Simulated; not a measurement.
AlGaAs$_{2}$: band-structure calculation (part 1 of 2)

- system: AlGaAs$_{2}$ (P-4m2, 8 atoms in the cell)
- method: DFT, r2SCAN, plane waves, PAW, no spin polarisation

The structure was built on a prototype by a generator; it need not be a known phase. The geometry comes from this level: r2SCAN. Figures and captions count atoms from 1; the log counts them from 0 in places.

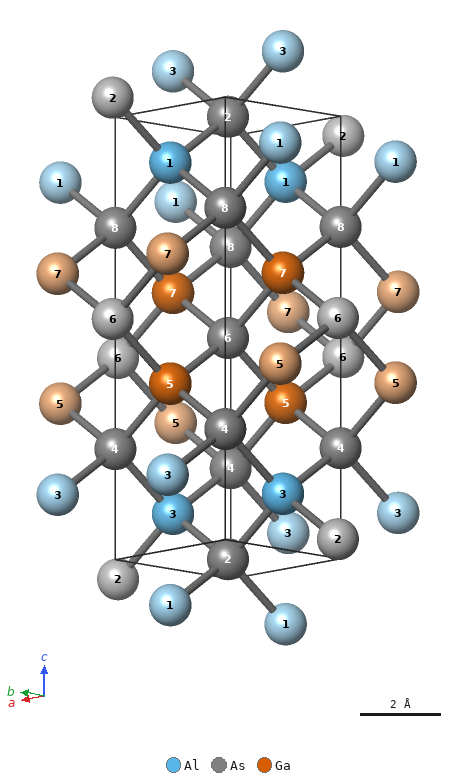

Figure 1. The structure (ball-and-stick view of the cell of the calculation, seen at an oblique angle; neighbours outside the cell are drawn fainter; atoms are numbered from 1 in the order of the input). Near neighbours in the crystal (not all of them lie inside the picture): Al has 4 As at 2.45 to 2.46 Å; As has 4 Al at 2.46 Å; As has 2 Al at 2.45 Å and 2 Ga at 2.46 Å; Ga has 4 As at 2.45 to 2.46 Å; As has 4 Ga at 2.45 Å.

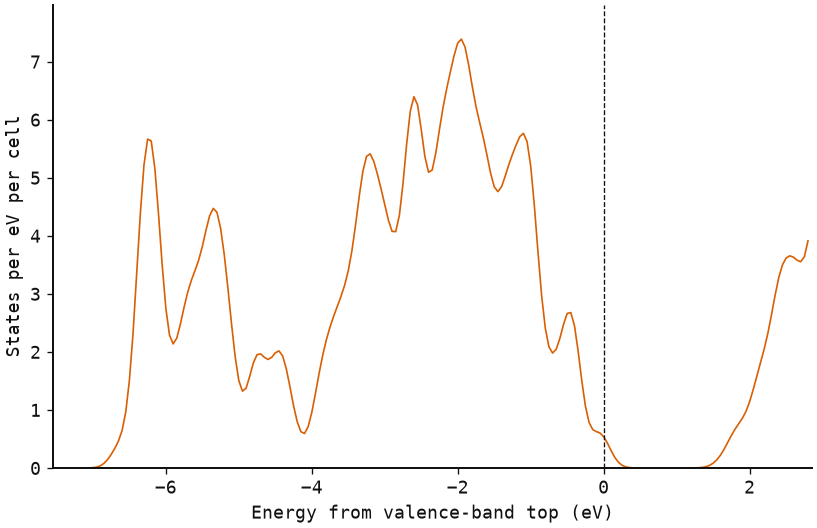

Figure 2. Density of states (the curve is built from the levels of the k mesh with Gaussians 0.3 eV wide, which also blur the band edges), with energies from the valence-band top. There is a gap of 1.63 eV on the k-point mesh. Small ripples come from the finite k-point mesh.

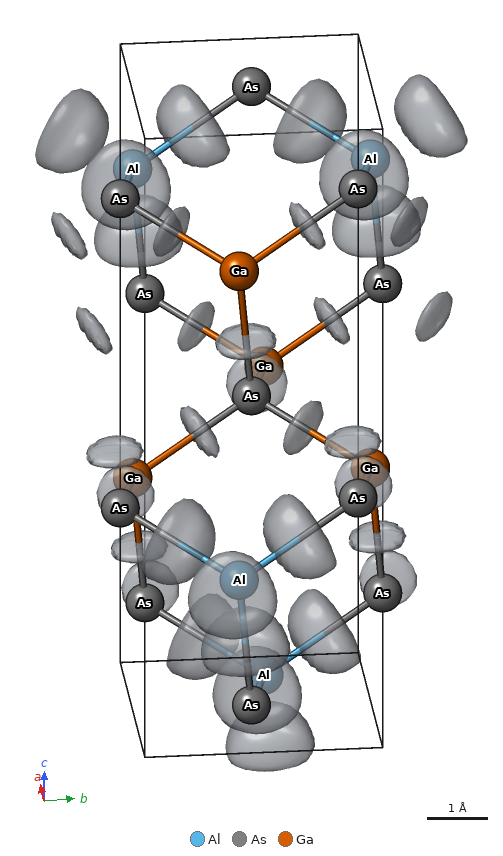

Figure 3. Isosurface of the electron localisation function at 0.75 (grey), seen at an oblique angle. Core shells and regions of very low density are left out. Sticks mark near contacts. The outline is the cell set on symmetry axes. The ELF exceeds this value in eight regions between bonded Al–As atoms (shared pairs) and eight regions between bonded As–Ga atoms (shared pairs), counted in one cell of 8 atoms. Profiles from the grid: Ga–As (2.45 Å): the ELF peaks at about 0.80 between the atoms, which marks a covalent bond. The fields are those of the smooth PAW valence density.

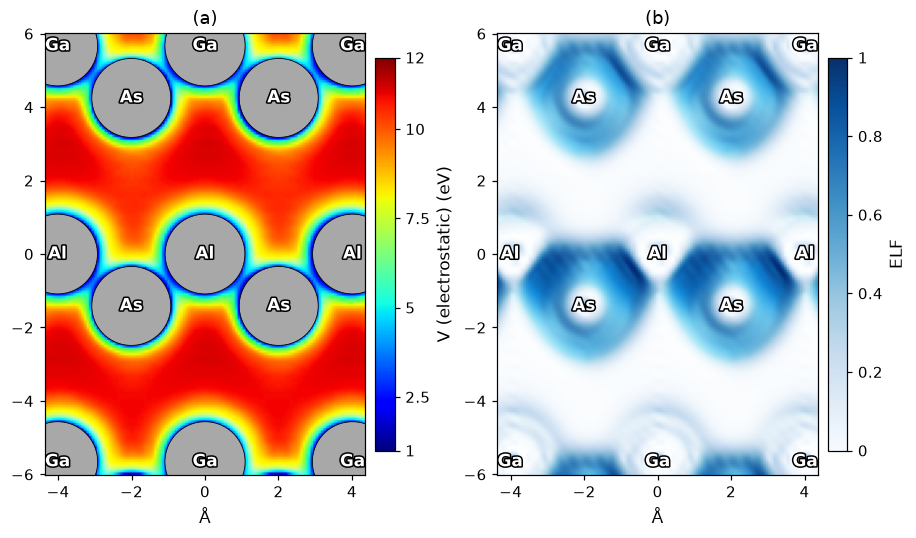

Figure 4. (a) electrostatic potential (local pseudopotential plus Hartree) felt by an electron; (b) electron localisation function on the (010) plane of the conventional cell. Grey discs, where drawn, cover atomic cores. The section cuts through Al, As and Ga sites. Ga–As (2.46 Å): the ELF peaks at about 0.80 between the atoms (a shared electron pair). Outside the cores the potential energy rises away from the atoms and is highest about 2.4 Å from the nearest atoms; outside the discs it spans about 10 eV, and its zero is arbitrary.

The input that produced these results follows, with the program's output.

## Input file
```yaml
crystal:
  lattice:
    - [4.0148433684, 0.0, 0.0]
    - [0.0, 4.0148433684, 0.0]
    - [0.0, 0.0, 11.3256510764]
  atoms:
    - { symbol: Al, position: [0.5, 0.0, 0.8747497825] }
    - { symbol: As, position: [0.5, 0.5, 0.0] }
    - { symbol: Al, position: [0.0, 0.5, 0.1252502175] }
    - { symbol: As, position: [0.0, 0.0, 0.2499918895] }
    - { symbol: Ga, position: [0.5, 0.0, 0.3752897412] }
    - { symbol: As, position: [0.5, 0.5, 0.5] }
    - { symbol: Ga, position: [0.0, 0.5, 0.6247102588] }
    - { symbol: As, position: [0.0, 0.0, 0.7500081105] }
kpoints:
  mp_grid: { grid: [6, 6, 2] }
  band_path:
    path:
      - [0.0, 0.0, 0.0]
      - [0.0, 0.5, 0.0]
      - [0.5, 0.5, 0.0]
      - [0.0, 0.0, 0.5]
      - [0.0, 0.5, 0.5]
      - [0.5, 0.5, 0.5]
    npoints: 1
hamiltonian:
  xc: r2scan
scf:
  occupations: { method: fixed }
  n_extra_bands: 6
output:
  forces: true
  stress: true
  eigenvalues: true
  write_density: true
  write_potential: true
  elf: true
  volumetric_format: npy
```

Launch command:
```bash
dft run input.yaml --threads 4 --pin off --max-ram 6451MiB --backend cpu --events-out ev --progress --plain --runs-dir out
```

## The program's output
```
scf.n_extra_bands = 6 over 46 filled bands (N_el = 92.0): the run solves 52 bands
Engine: dft, aarch64-unknown-linux-gnu
Pseudopotentials: kind: paw
Pseudopotential: Al, paw, valence charge 3, recommended cutoff 500 eV (meta_gga), Al.paw
Pseudopotential: As, paw, valence charge 15, recommended cutoff 500 eV (meta_gga), As.paw
Pseudopotential: Ga, paw, valence charge 13, recommended cutoff 500 eV (meta_gga), Ga.paw
Functional definition: r2SCAN
  parameter k0 = 0.174
  parameter k1 = 0.065
  parameter a1 = 4.9479
  exchange = r2scan_x(k0 = k0, k1 = k1, a1 = a1)
  correlation = r2scan_c
Crystal: 8 atoms, lattice volume = 182.558 Å³
Basis set: ecut = 500 eV, 4689 PW (Γ), exchange–correlation on 120×120×360 points (64 copies of the dense FFT grid, shifted against one another)
Bands: 52, of which v1, the nominal top of the filled ones, is band 46 counted from 1 (45 counted from 0)
Symmetry: 8 space group operations
Space group: P-4m2 (ITA 115), of the structure as read, at distance tolerance 5.7e-5 Å
k-points: 20 of 72
Non-local potential: Al, projectors of the file, l = 0: 2, l = 1: 2, l = 2: 1
Non-local potential: As, projectors of the file, l = 0: 2, l = 1: 2, l = 2: 3, l = 3: 1
Non-local potential: Ga, projectors of the file, l = 0: 2, l = 1: 2, l = 2: 3, l = 3: 1
PAW form: soft (Blöchl's): semilocal exchange-correlation on the pseudo side does not see the compensation charge
PAW frozen core: Al, regenerated for the run's functional (the file was generated under x = pbe(κ = 0.804, μ = 0.2195149727645171), c = pbe(β = 0.06672455060314922))
PAW frozen core: As, regenerated for the run's functional (the file was generated under x = pbe(κ = 0.804, μ = 0.2195149727645171), c = pbe(β = 0.06672455060314922))
PAW frozen core: Ga, regenerated for the run's functional (the file was generated under x = pbe(κ = 0.804, μ = 0.2195149727645171), c = pbe(β = 0.06672455060314922))
PAW one-centre angular grid: Al, 302 points (default); XC on 160 Gauss nodes
PAW one-centre angular grid: As, 590 points (default); XC on 160 Gauss nodes
PAW one-centre angular grid: Ga, 590 points (default); XC on 160 Gauss nodes
Initial density: superposition of atomic densities (neutral atoms: chi_scale 0, normalization atom), corrected by the library's trained network
Initial wavefunctions: pseudopotential atomic-orbital guess
Functional: x = r2scan, c = r2scan; τ floored in thin density (d = 2e-4 eV/Å³)
SCF iter   1: F=—  HF=-28123.908116 eV  |F-HF|=—  |Δ(HF+E_count)|=         —  Δρ=6.12e-3  dr2=4.64e-2  dr2_τ=2.63e-2  ethr=1.77e-3  ⟨swp⟩=5.0  Hψ=3409  notcnv=0  defer=70
preconditioner: auto → Resta (q_TF=auto, 2.434 Å⁻¹)  ε∞=3.5  [insulator: Δε(μ)=1.579 eV  Ē_g=12.535 eV  n_scr=48 (ndim 8)  ℏωp=19.8 eV  f_vac=0.040  ε∞_Penn≈3.5]
SCF iter   2: F=—  HF=-28123.967394 eV  |F-HF|=—  |Δ(HF+E_count)|=   5.93e-2  Δρ=2.08e-3  dr2=9.03e-3  dr2_τ=1.14e-4  ethr=5.05e-5  ⟨swp⟩=3.0  Hψ=2244  notcnv=0  defer=80
SCF iter   3: F=—  HF=-28123.966209 eV  |F-HF|=—  |Δ(HF+E_count)|=   1.18e-3  Δρ=1.54e-3  dr2=3.51e-3  dr2_τ=2.46e-5  ethr=9.81e-6  ⟨swp⟩=2.0  Hψ=1566  notcnv=0  defer=80
SCF iter   4: F=—  HF=-28123.966059 eV  |F-HF|=—  |Δ(HF+E_count)|=   1.51e-4  Δρ=2.57e-4  dr2=1.08e-4  dr2_τ=3.48e-6  ethr=3.82e-6  ⟨swp⟩=2.0  Hψ=1524  notcnv=0  defer=80
SCF iter   5: F=—  HF=-28123.966022 eV  |F-HF|=—  |Δ(HF+E_count)|=   3.65e-5  Δρ=1.26e-4  dr2=2.76e-5  dr2_τ=4.87e-7  ethr=1.17e-7  ⟨swp⟩=2.0  Hψ=1925  notcnv=0  defer=75
SCF iter   6: F=—  HF=-28123.966025 eV  |F-HF|=—  |Δ(HF+E_count)|=   2.93e-6  Δρ=3.68e-5  dr2=5.26e-6  dr2_τ=3.76e-8  ethr=3.00e-8  ⟨swp⟩=2.2  Hψ=1391  notcnv=0  defer=40
SCF iter   7: F=—  HF=-28123.966026 eV  |F-HF|=—  |Δ(HF+E_count)|=   9.71e-7  Δρ=1.20e-5  dr2=4.31e-7  dr2_τ=2.75e-9  ethr=5.72e-9  ⟨swp⟩=2.0  Hψ=1243  notcnv=0  defer=40
SCF iter   8: F=-28123.966026 eV  HF=-28123.966026 eV  |F-HF|=5.69e-9  |Δ(HF+E_count)|=   9.78e-8  Δρ=2.90e-6  dr2=3.52e-8  dr2_τ=4.59e-10  ethr=1.09e-10  ⟨swp⟩=15.7  Hψ=7598  notcnv=0
SCF 1 converged in 8 iterations: F = -28123.966026 eV  dr2 = 3.52e-8
  Residual-converged pass: ⟨swp⟩=1.1  Hψ=1121  notcnv=0  max |occ|·‖R‖ = 7.1e-9 eV (tolerance 1.0e-8 eV)  dr2=3.52e-8  dr2_τ=4.59e-10  dr2_onsite=1.49e-9  max |Δocc| = 0.0e0
  greatest PAW one-centre occupation: 0.999 electrons in one spin orbital (limit 2), on the As atom at site 5 (counted from 0), in its partial waves of l = 2
NSCF: frozen V_eff on 6 k-points
SCF converged after 8 iterations
Free energy (F): -28123.966026 eV
Harris-Foulkes:  -28123.966026 eV  (|F-HF|=5.69e-9)
Internal energy: -28123.966026 eV  (E = F + TS)
E sigma→0 (E₀):  -28123.966026 eV
Fermi energy:    6.949803 eV
--- Per-component energies (eV) ---
  E_band       = -1237.698279
  E_kinetic    = 690.520475
  E_local      = -13455.845491  (includes V_loc(G=0)·N_el)
  E_nonlocal   = -1805.901212
  E_hartree    = 6903.214666
  E_xc         = -495.434698
  E_vxc        = -518.848284  (∫ρ·V_xc dr)
  E_paw        = -12346.921529  (= ΣΔE_a)
  E_vpaw       = 19.848091  (= ΣTr[D̂ρ^β])
  E_aug_tail   = -0.000100  (compensation charges beyond the density's cutoff)
  E_vtau       = 26.094188  (kinetic-family band-sum trace: ∫τ·v_τ [+ j·A + Jᵃ·Aᵃ] dr)
  E_ewald      = -7606.342150
  E_core_change = -7.255987  (= ΣΔE_core)
  E_smearing   = -0.000000  (= −TS)
  E_closure    = -0.000000  (closes the sum)
  Σ components = -28123.966026   (vs F -28123.966026, Δ=0.00e0)
--- Forces (eV/Å), atoms counted from 1 ---
  atom   1  Al    -0.00000000    -0.00000000     0.00008305
  atom   2  As     0.00000000     0.00000000    -0.00000000
  atom   3  Al    -0.00000000     0.00000000    -0.00008305
  atom   4  As     0.00000000    -0.00000000    -0.00003177
  atom   5  Ga    -0.00000000    -0.00000000     0.00012714
  atom   6  As     0.00000000    -0.00000000    -0.00000000
  atom   7  Ga    -0.00000000     0.00000000    -0.00012714
  atom   8  As     0.00000000    -0.00000000     0.00003177
  max |Σ_I F_I| component: 5.38e-16 eV/Å
--- Stress (GPa, compression-positive) ---
       -0.004625       0.000000       0.000000
        0.000000      -0.004625       0.000000
        0.000000       0.000000      -0.003783
  P = ⅓ Tr σ = -0.0043 GPa (-0.043 kbar)
--- Band table (eV; the first three rows and the last of 20) ---
```

Run time: the r2SCAN single point behind this (8 atoms in its input) needed 12 s (wall time) on 4 threads of Arm Neoverse V2, with a peak memory of 0.94 GiB. The host was shared with other jobs. The program was a development build.
